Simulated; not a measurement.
System: La (space group Fm-3m).

Method: plane-wave DFT, scalar-relativistic PAW made under PBE with cores redone for the functional, no dispersion; the given relaxed cell is scaled uniformly, energy at zero smearing counts from the unscaled cell, pressure at the given Fermi-Dirac smearing is positive in compression. All runs: no spin polarisation.

- smearing width: 0.1 eV
- k mesh: 12×12×12

Settings that differ: r2SCAN: wave cutoff 500 eV; PBE: wave cutoff 420 eV; V(given) differs: r2SCAN 37.42 Å³/atom, PBE 37.32 Å³/atom.

Predict the pressure against V/V(given), with one curve for each functional. The cases: r2SCAN; PBE.

The fitted equilibrium volumes, smallest first, are PBE 36.74, r2SCAN 36.79 Å³/atom. The fitted bulk moduli, smallest first, are r2SCAN 23.0, PBE 25.3 GPa. For r2SCAN, the pressure falls from 3.12 GPa at V/V(given) 0.88 to −2.42 GPa at 1.12, and changes sign near 0.99. For PBE, the pressure falls from 3.47 GPa at V/V(given) 0.88 to −2.58 GPa at 1.12, and changes sign near 0.99.

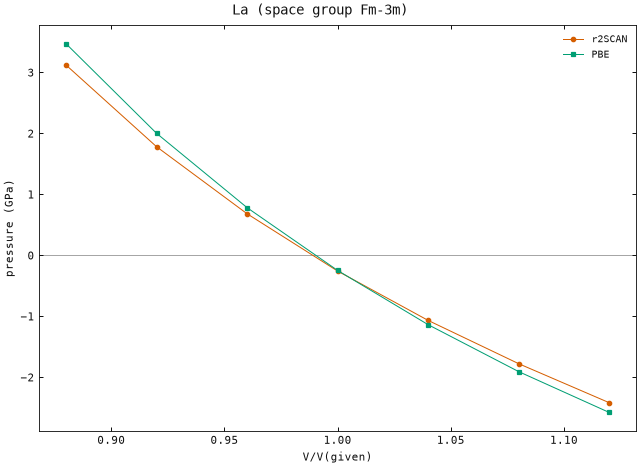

Wall time of the runs: PBE equation of state (7 runs), 1.9 to 3.3 s each; r2SCAN equation of state (7 runs), 5.3 to 8.7 s each. They ran on one thread of Intel Xeon Platinum 8259CL (Skylake/Cascade Lake). The times give a sense of scale, and aren't a controlled comparison. The hosts were shared with other jobs. The program was a development build.
